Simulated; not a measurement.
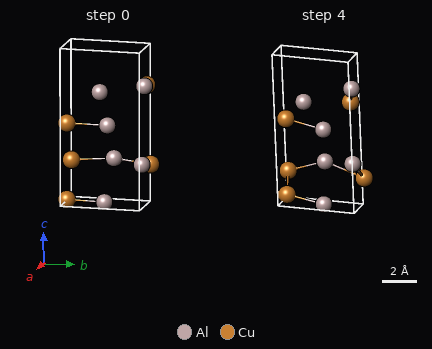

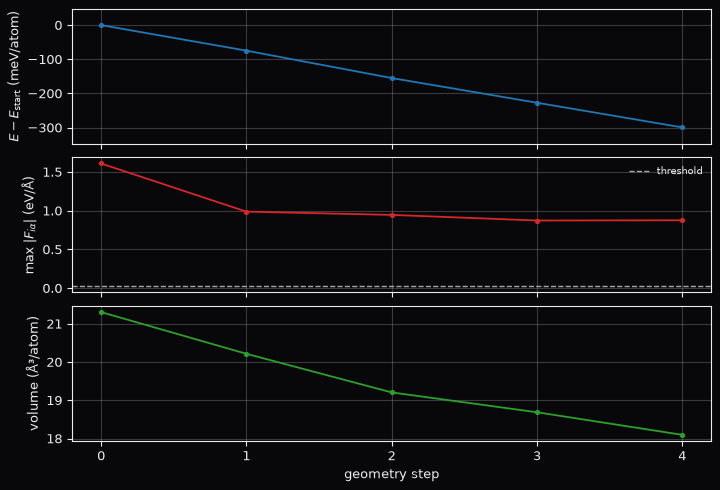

First and last geometry of a relaxation of a crystal of Al3Cu2 (a generated structure, set up in P1) (coarse preliminary run), with the history of the run. Style: ball-and-stick. Shown: the cell of the calculation, from a free direction.

Computed with an electronic-structure code, DFT PBE, scalar-relativistic, plane waves, PAW.

Input file:
```yaml
crystal:
  lattice:
    - [0.0238624948, 4.633723071, 0.0988063824]
    - [-0.0793110151, 0.1003202076, 4.8273484199]
    - [9.5314272627, 0.0477249896, -0.1562284345]
  atoms:
    - { symbol: Al, position: [0.502000082, -0.0389263622, 0.2601017065] }
    - { symbol: Al, position: [0.4832202522, -0.0086534614, 0.7579510706] }
    - { symbol: Al, position: [0.4950642662, 0.526258777, 0.4963164077] }
    - { symbol: Al, position: [0.5096637441, 0.4889299249, 0.0096496666] }
    - { symbol: Al, position: [0.0291612665, 0.5447328607, 0.2605325038] }
    - { symbol: Al, position: [-0.0253456742, 0.4964917331, 0.7370050862] }
    - { symbol: Cu, position: [0.4954835644, 0.0147342583, 0.4970040265] }
    - { symbol: Cu, position: [0.4807637124, 0.0125116812, 0.0114477654] }
    - { symbol: Cu, position: [0.0141406113, 0.0054839026, 0.2339959306] }
    - { symbol: Cu, position: [0.0158481752, -0.0415633142, 0.7359958362] }
basis:
  ecutwfc: 420
kpoints:
  mp_grid: { grid: [6, 6, 4] }
hamiltonian:
  xc: pbe
scf:
  occupations: { method: gaussian, width: 0.2 }
  lower_state_search: "off"
output:
  forces: true
  stress: true
  eigenvalues: true
relax:
  adjacent_minimum: "off"
  f_tol: 0.025
  max_steps: 60
  cell: { stress_tol: 0.25 }
```

Command:
```bash
dft run input.yaml --threads 1 --pin off --max-ram 2560MiB --backend cpu --events-out ev --progress --plain --runs-dir out
```

Q: What do the curves and the structures tell?

A: The run was cut off at its time limit before the relaxation converged, so the last structure is only a point on the way. The energy falls by 299 meV per atom in 4 geometry steps. The largest force component goes from 1.6 to 0.88 eV/Å. Pressure: −1.54 GPa at the start and 0.11 GPa at the end. The atom that moves furthest relative to the cell is Cu10 (0.64 Å along [0 −1 −1]). Largest moves by element: Cu 0.64 Å, Al 0.55 Å. Cell: a 4.635 → 4.296 Å (−7.3 %), b 4.829 → 4.653 Å (−3.6 %), c 9.533 → 9.132 Å (−4.2 %), α 91.9° → 96.4°, β 89.4° → 90.0°, γ 87.6° → 86.0°. Volume −15.1 %. Among the contacts that change: Cu8–Cu9 3.273 → 2.531 Å, Cu7–Cu10 3.343 → 2.628 Å, Cu8–Cu9 (another image) 3.017 → 2.378 Å, Cu7–Cu10 (another image) 3.193 → 2.625 Å. New near contacts form: Cu7–Cu10 (3.19 → 2.62 Å), Cu7–Cu10 (3.34 → 2.63 Å), Cu8–Cu9 (3.02 → 2.38 Å), Cu8–Cu9 (3.27 → 2.53 Å). Bond angles that change, for instance: Cu10–Al2–Cu10 167.2° → 124.0°, Al2–Cu10–Al2 167.2° → 124.0°, Al1–Cu9–Al1 163.6° → 121.2°. The space group stays P1 (No. 1). The run took 7.4 min on 1 thread of Intel(R) Xeon(R) Platinum 8488C (Sapphire Rapids), with other jobs on the host, peak memory 0.91 GiB.
